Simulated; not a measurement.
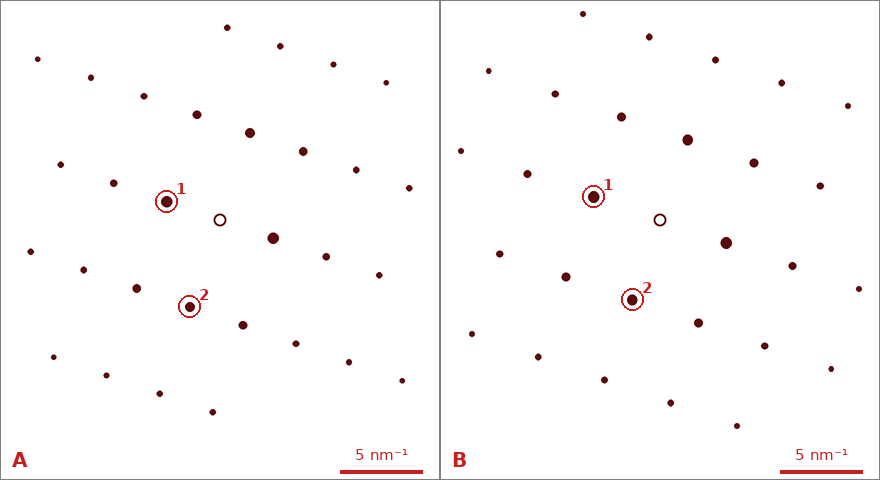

Kinematic electron diffraction patterns (300 kV, B = 0.5 Å², same scale) along [1-10] of the run's own cell, for the start and the end of one relaxation of HfC with the program, DFT PBE, scalar-relativistic, plane waves, PAW. k mesh 12×12×6. The start is a generated model structure, and the relaxation ends in the nearest stationary point of its symmetry, not necessarily the ground state. Spot 1 is 0 0 -2 and spot 2 is 1 1 0 in both.

Start structure:

```
Hf C
1.0
     3.54243    0.00000    0.00000
    -1.77121    3.06783    0.00000
     0.00000    0.00000    5.80167
Hf C
2 2
Direct
  0.66667 0.33333 0.00000
  0.33333 0.66667 0.50000
  0.66667 0.33333 0.62520
  0.33333 0.66667 0.12520
```

**Which pattern belongs to the start structure, and which to the relaxed one?**

A is the start: its cell gives d(1) = 2.901 Å, d(2) = 1.771 Å and an angle of 90.0°. B is the relaxed structure, with d(1) = 2.322 Å (-20.0 %), d(2) = 1.926 Å (+8.7 %) and 90.0°.

**What did the relaxation do to the structure and the energy?**

The volume changed by -5.4 % to 14.91 Å³ an atom; with the mean shift removed, the atoms moved by up to 0.31 Å relative to the cell; the space group stayed P6_3mc (No. 186); the free energy fell by 260 meV an atom. Relaxed cell: a = 3.851 Å, b = 3.851 Å, c = 4.643 Å, α = 90.00°, β = 90.00°, γ = 120.00°.

The PBE cell relaxation behind this (4 atoms in its input) took 2.3 min (wall time) on 2 threads of Arm Neoverse V2, with a peak memory of 0.43 GiB. Command: `dft run input.yaml --threads 2 --pin off --max-ram 2662MiB --backend cpu --events-out ev --progress --plain --runs-dir out`. The host was shared, so the time is rough. The program was a development build.
